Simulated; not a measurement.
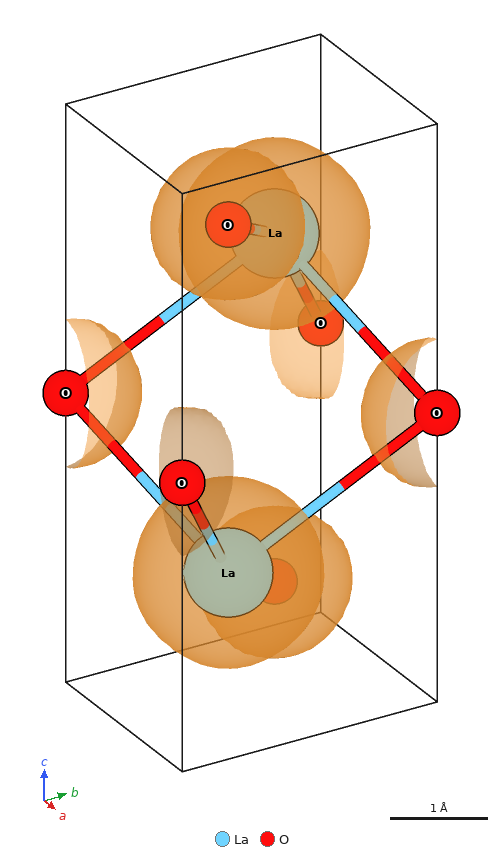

*La$_{2}$O$_{3}$. Isosurface of the valence pseudo-density at 0.8 e/Å³ (orange), seen slightly off an axis. Sticks mark near contacts.*

Space group P-3m1; a generated structure, not necessarily the stable one.

Method: DFT PBE, spin-orbit coupling, plane waves, PAW.

Core electrons are frozen (PAW), and the valence fields are smoothed inside the atomic spheres.

Input

```
crystal:
  lattice:
    - [3.9408867374, 0.0, 0.0]
    - [-1.9704433687, 3.412908028, 0.0]
    - [0.0, 0.0, 6.1865801131]
  atoms:
    - { symbol: La, position: [0.3333333333, 0.6666666667, 0.7473438899] }
    - { symbol: La, position: [0.6666666667, 0.3333333333, 0.2526561101] }
    - { symbol: O, position: [0.6666666667, 0.3333333333, 0.8546604372] }
    - { symbol: O, position: [0.3333333333, 0.6666666667, 0.1453395628] }
    - { symbol: O, position: [0.0, 0.0, 0.5] }
basis:
  ecutwfc: 420
kpoints:
  mp_grid: { grid: [6, 6, 4] }
  band_path:
    path:
      - [[0.0, 0.0, 0.0], [0.5, 0.0, 0.0], [0.33333333, 0.33333333, 0.0], [0.0, 0.0, 0.0], [0.0, 0.0, 0.5], [0.5, 0.0, 0.5], [0.33333333, 0.33333333, 0.5], [0.0, 0.0, 0.5]]
      - [[0.5, 0.0, 0.5], [0.5, 0.0, 0.0]]
      - [[0.33333333, 0.33333333, 0.5], [0.33333333, 0.33333333, 0.0]]
    npoints: 10
hamiltonian:
  xc: pbe
scf:
  occupations: { method: gaussian, width: 0.02 }
output:
  forces: true
  stress: true
  eigenvalues: true
  populations: true
  dos: { projected: true, de: 0.02 }
  bader: false
  write_density: true
  write_potential: true
  elf: true
  volumetric_format: npy
magnetization:
  noncollinear: true
  spin_orbit: true
```

Command:

```sh
dft run input.yaml --threads 1 --pin off --max-ram 2560MiB --backend cpu --events-out ev --progress --plain --runs-dir out
```

Below, planes, directions and counts refer to the conventional cell (a = 3.94 Å, b = 3.94 Å, c = 6.19 Å, α = 90.00°, β = 90.00°, γ = 120.00°).

Which contacts does the surface bridge?

At this value the density breaks into separate islands; it holds about 65 % of the electrons treated as valence (semicore included). It bridges none of the near contacts. It is pinched off along the shortest La–O (2.37 Å), La–O (2.46 Å) and La–O (2.74 Å) contacts. On the grid the lowest density along these lines, outside the cores, is 0.45 e/Å³ (La–O, 2.37 Å), 0.37 e/Å³ (La–O, 2.46 Å) and 0.22 e/Å³ (La–O, 2.74 Å).

Cost: the PBE single point with spin-orbit coupling behind this (5 atoms in its input) took 1.8 min (wall time) on one thread of Arm Neoverse V1, with a peak memory of 0.7 GiB. The host was shared, and the program was a development build.
